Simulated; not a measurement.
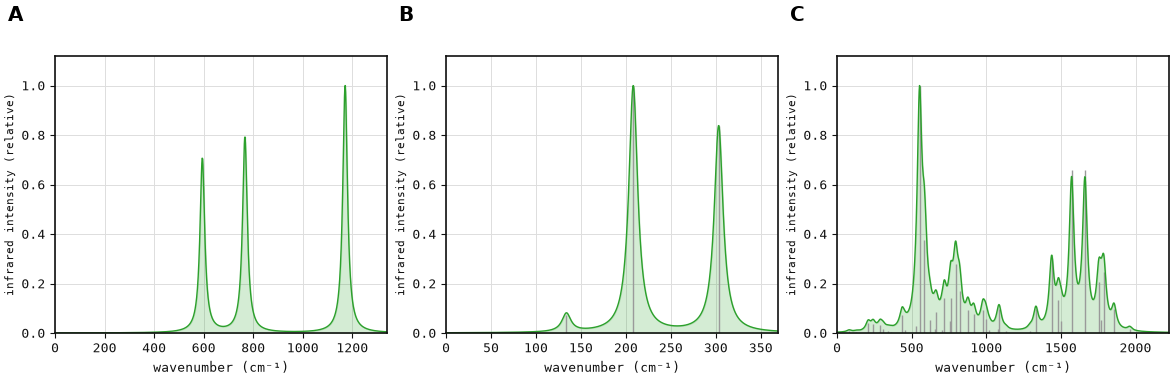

Each panel shows the infrared spectrum of the zone-centre phonons for one of these solids: AlH₃, P1 (No. 1), 8.5 Å³/atom; CdS, I-43m (No. 217), 33.0 Å³/atom; MgH₂, I4_1/amd (No. 141), 11.4 Å³/atom.

Method: infrared-active and silent optical phonons at the zone centre of an insulator with atoms at rest in the given cell, intensity summed over the level, zero macroscopic field, imaginary frequencies are negative; PAW. Level: PBE, no spin polarisation.

**Match the panels to the solids.**

A is MgH₂ (strongest line at 1170.8, highest clear line at 1170.8 cm⁻¹); B is CdS (strongest line at 208.1, highest clear line at 303.1 cm⁻¹); C is AlH₃ (strongest line at 552.3, highest clear line at 1855.8 cm⁻¹).

For CdS, limits of the calculation: response not fully shown to be converged on the k mesh.

Cost: 3 timed runs behind this (PBE phonon) took 5.8 to 22 min of wall time each, on one thread of Arm Neoverse V1. The hosts were shared, so the times are rough. The program was a development build.
